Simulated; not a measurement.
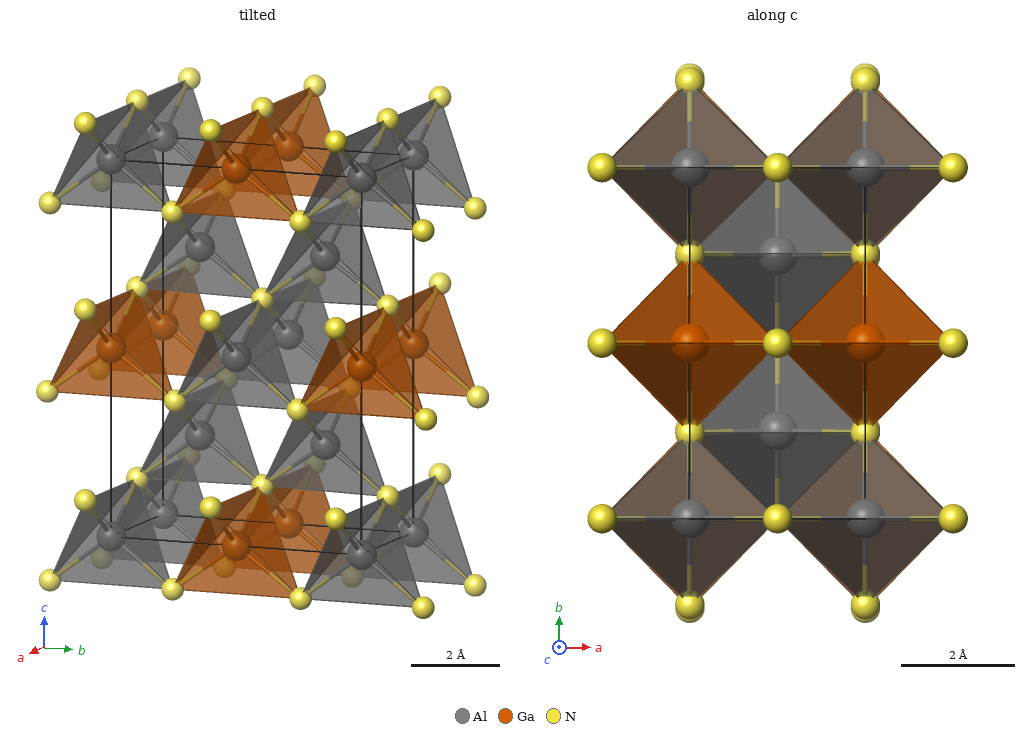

A polyhedral rendering, viewed slightly off an axis and along the c axis. Atoms at the boundary of the conventional unit cell (the box) are drawn once for each face, edge or corner they touch. A few atoms beyond the faces are included.

Al$_{3}$GaN$_{4}$, space group Amm2 (No. 38), a = 3.114 Å, b = 6.227 Å, c = 8.798 Å, α = 90.00°, β = 90.00°, γ = 90.00°. Origin of the cell: a structure type filled with these elements by a generator (whether the compound takes this form wasn't checked). Earlier steps of the study, as a rule a relaxation of our own, may have changed the cell and positions, so they can lie some per cent off the listed ones. It was run through an electronic-structure code as a DFT input.

This one geometry was computed with an electronic-structure code (DFT, plane waves, PAW) at five levels of theory: PBE0, r2SCAN, PBE, HSE06 and PBE with spin-orbit coupling. It was relaxed beforehand with r2SCAN.

Which level gives the highest pressure at this volume, and what does that say about its equilibrium volume?

Highest: PBE (5.0 GPa) and PBE with spin-orbit coupling (5.0 GPa), which points to the largest equilibrium volume. Lowest, with the smallest volume: PBE0 (-0.6 GPa) and HSE06 (-0.5 GPa). Levels within 0.5 GPa of each other can't be told apart.

How does the band gap change with the level of theory?

PBE with spin-orbit coupling: a gap of 3.24 eV, indirect; PBE: a gap of 3.24 eV, indirect; r2SCAN: a gap of 3.79 eV, indirect; HSE06: a gap of 4.40 eV, indirect; PBE0: a gap of 5.13 eV, indirect.

Collect the results in a table.

| level | cutoff (eV) | k-mesh of the run's cell | gap (eV) | pressure (GPa) |
| --- | --- | --- | --- | --- |
| PBE0 | 420 | 6×4×4 | 5.13 | -0.6 |
| r2SCAN | 500 | 8×6×6 | 3.79 | 0.0 |
| PBE | 420 | 8×6×6 | 3.24 | 5.0 |
| HSE06 | 420 | 6×4×4 | 4.40 | -0.5 |
| PBE with spin-orbit coupling | 420 | 8×6×6 | 3.24 | 5.0 |

Gaps are taken on the k-mesh or band path of each run.

Timing: 5 timed runs behind this (inputs of 8 atoms) took 2.4 to 43 s of wall time each (median 11 s), on 4 threads of AMD EPYC 9R45 (Zen 5). For example: PBE band structure, 2.4 s; r2SCAN single point, 3.4 s; HSE06 single point, 43 s; PBE0 single point, 43 s. Launch command: `dft run input.yaml --threads 4 --pin off --max-ram 6451MiB --backend cpu --events-out ev --progress --plain --runs-dir out`. The times give a sense of scale, and aren't a controlled comparison. The hosts were shared with other jobs. The program was a development build.
